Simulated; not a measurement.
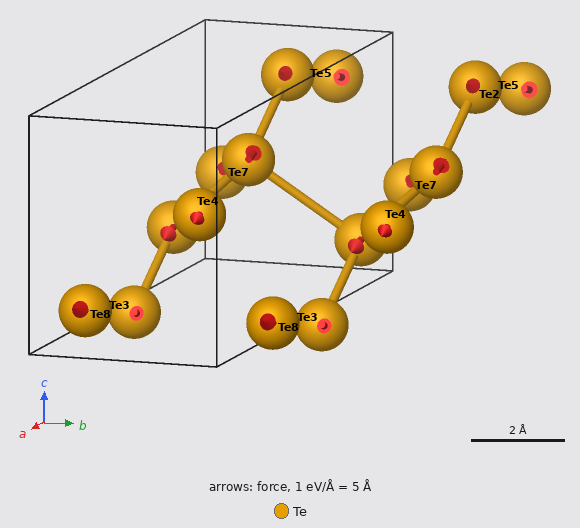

Starting geometry of crystalline Te (a generated structure, set up in Pnma) with the computed forces as red arrows. The picture is a ball-and-stick view of the cell of the calculation, repeated 1 × 2 × 1 with one cell outlined, seen slightly off an axis.

Computed with DFT PBE, scalar-relativistic, plane waves, PAW. Set-up: plane-wave cutoff 420 eV; k-point mesh 4 × 10 × 8; occupations gaussian; smearing width 0.1 eV; no spin polarisation; cell and atoms relaxed; force threshold 0.01 eV/Å; at most 80 steps.

> Is this structure relaxed? If not, where do the atoms go?

It isn't relaxed: the largest force vector, on Te atoms, is 0.13 eV/Å. The atoms end up moving mostly along the starting forces (cosine between the two patterns 0.97). After 10 accepted moves (13 points after the start) the energy has fallen by 10.4 meV per atom. Largest force component: 0.13 eV/Å at the start, 0.0012 eV/Å at the end. The pressure goes from 0.39 to 0.00 GPa. The line search rejected the trial steps at points 5, 11 of the run, counted from 0. At 1 point the geometry stayed and the basis and grid were re-selected for the new cell (energy shift of 0.4 meV per atom at most each time). The largest moves relative to the cell, 0.15 Å, are those of Te atoms. The volume changes by +10.3 %, with a 11.590 → 11.662 Å (+0.6 %), b 4.311 → 4.445 Å (+3.1 %), c 5.273 → 5.605 Å (+6.3 %). Among the contacts that change: Te–Te 3.279 → 3.598 Å, Te–Te 2.935 → 2.751 Å, Te–Te 3.099 → 3.150 Å. Bond angles that change, for instance: Te–Te–Te 86.4° → 95.6°. The space group stays Pnma (No. 62).

Time and hardware: the PBE cell relaxation behind this (8 atoms in its input) took 30 min of wall time on one thread of Arm Neoverse V1, with a peak memory of 1.3 GiB. Launch command: `dft run input.yaml --threads 1 --pin off --max-ram 2560MiB --backend cpu --events-out ev --progress --plain --runs-dir out`. The host was shared with other jobs. The program was a development build.
